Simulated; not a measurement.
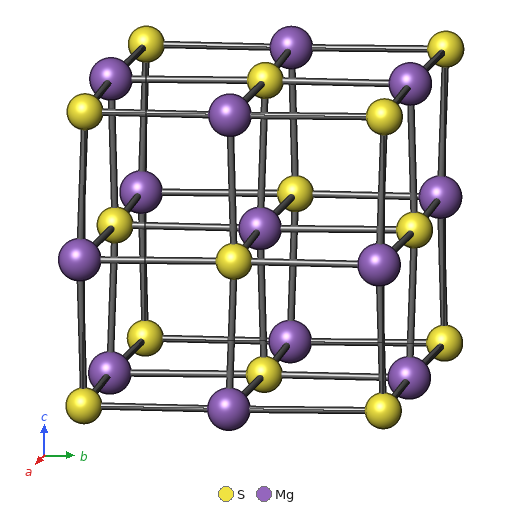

Drawn in the ball-and-stick manner and seen slightly off an axis. One drawn cell (a repeat of the simulation cell) is framed, with atoms on its boundary repeated. Cell: a = 5.38 Å, b = 5.38 Å, c = 5.31 Å, α = 88.47°, β = 91.03°, γ = 90.88°.

Shown is a known structure type with the cell strained and the atoms shaken on purpose, as it stood before any relaxation. It went into a calculation with the program.

Q: State composition, symmetry and coordination.

A: This is MgS. No point symmetry survives, so the space group is P1. It is a distorted form of a face-centred cubic structure, space group Fm-3m (No. 225) within 0.25 Å: rock salt (NaCl type). Atoms per cell: 8 (4 Mg, 4 S). Around each S lie six Mg in an octahedral arrangement at about 2.6 to 2.8 Å. Each Mg atom is coordinated by six S in an octahedral arrangement at about 2.6 to 2.8 Å. The bonds build a three-dimensional framework.

All computed values are from DFT, PAW plane waves, r2SCAN. Settings: a basis cut at 500 eV, k-points about 0.34 Å⁻¹ apart, Fermi-Dirac smearing of 0.053 eV, no spin polarisation.

Q: Does it come out as a metal, or with a gap?

A: An insulator at this level, with a gap of 3.12 eV on the k-mesh.

Q: How are the electrons shared out in a Bader analysis?

A: Mg +1.71 e; S -1.71 e.

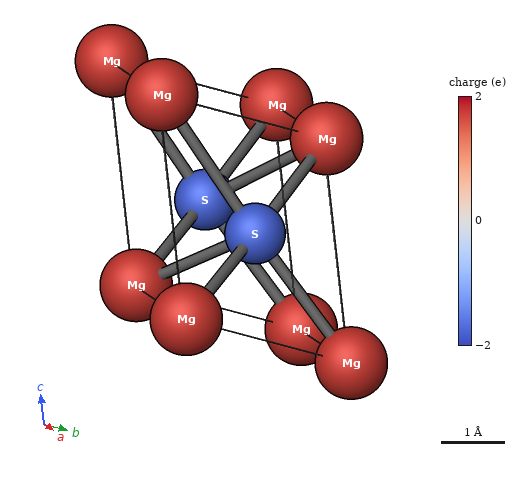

The atoms coloured by those charges. The run's cell of 2 atoms is drawn in a reduced setting, so axes and origin can differ from the first picture.

Q: Is this an equilibrium geometry for the method given?

A: No. The largest force is 0.13 eV/Å. The pressure is -5.5 GPa, so the cell would contract.

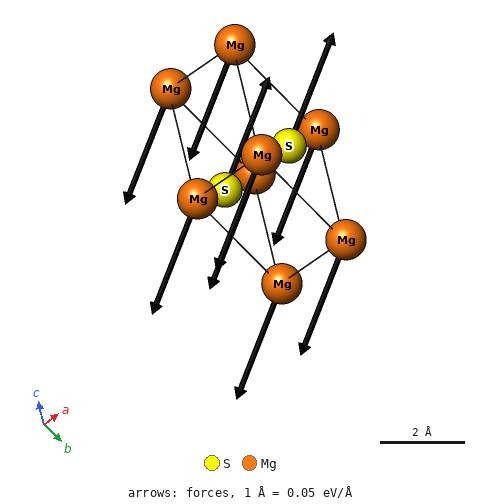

The forces as arrows. The run's cell of 2 atoms is drawn in a reduced setting, so axes and origin can differ from the first picture.

Cost: the run behind this (2 atoms in its input) took 48 s (wall time) on 2 threads (processor not recorded). The program was a development build.
